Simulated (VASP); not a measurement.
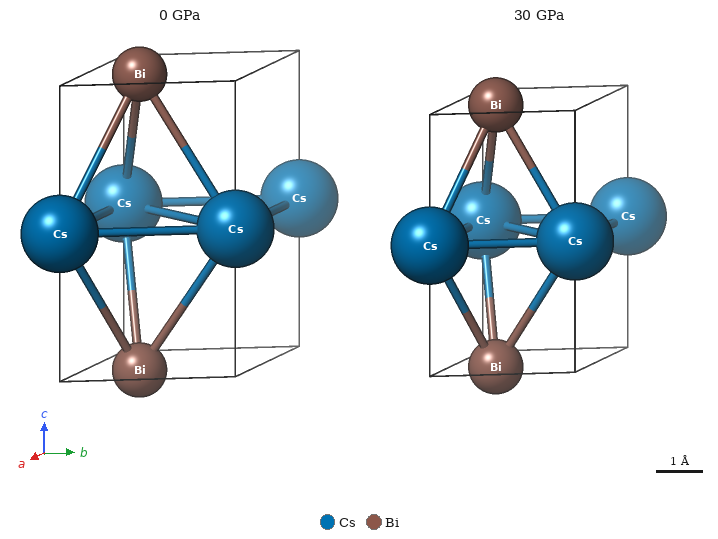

Solid CsBi (a generated structure, set up in P-6m2), relaxed (cell and atoms) at several target pressures. The picture shows the first and the last member. The picture is a ball-and-stick view of the cell of the calculation, seen slightly off an axis.

Computed with VASP 6.6.1: PBE, VASP PAW PBE potentials, recommended. Set-up: plane-wave cutoff 600 eV; k-point mesh 8 × 8 × 4; occupations fermi-dirac; smearing width 0.05 eV; no spin polarisation.

| pressure (GPa) | volume (Å³/atom) | a (Å) | c (Å) |
| --- | --- | --- | --- |
| 0 | 42.577 | 3.874 | 6.552 |
| 2 | 38.641 | 3.723 | 6.438 |
| 5 | ? | ? | ? |
| 10 | 31.849 | 3.454 | 6.164 |
| 20 | 27.998 | 3.294 | 5.959 |
| 30 | 25.725 | 3.201 | 5.799 |

Fill in the missing row.

Murnaghan's form V = V₀(1 + B′P/B₀)^(−1/B′), with V₀ = 42.577 Å³ from the row at zero pressure, fits the other rows with B₀ = 17.2 GPa and B′ = 4.24 (largest miss 0.096 Å³). At 5 GPa it gives 42.577 × (1 + 4.24 × 5/17.2)^(−1/4.24) = 35.230 Å³ per atom. The calculation gives 35.294 Å³/atom (a = 3.593 Å, c = 6.315 Å). The estimate is 0.064 Å³/atom too low. From the first member to the last: Bi–Bi 3.874 → 3.201 Å, Cs–Cs 3.874 → 3.201 Å, Bi–Cs 3.967 → 3.438 Å.

The whole series:

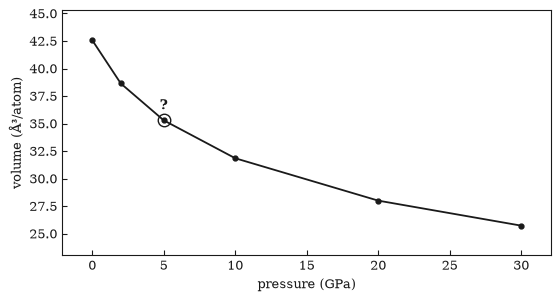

Time and hardware: 6 timed runs behind this (PBE cell relaxation; inputs of 2 atoms) took 1.9 to 17 min of wall time each (median 6.1 min), on one MPI rank of Intel Xeon 6975P-C (Granite Rapids). Launch command: `mpirun -np 1 vasp_std > vasp.out`. The hosts were shared, so the times are rough.
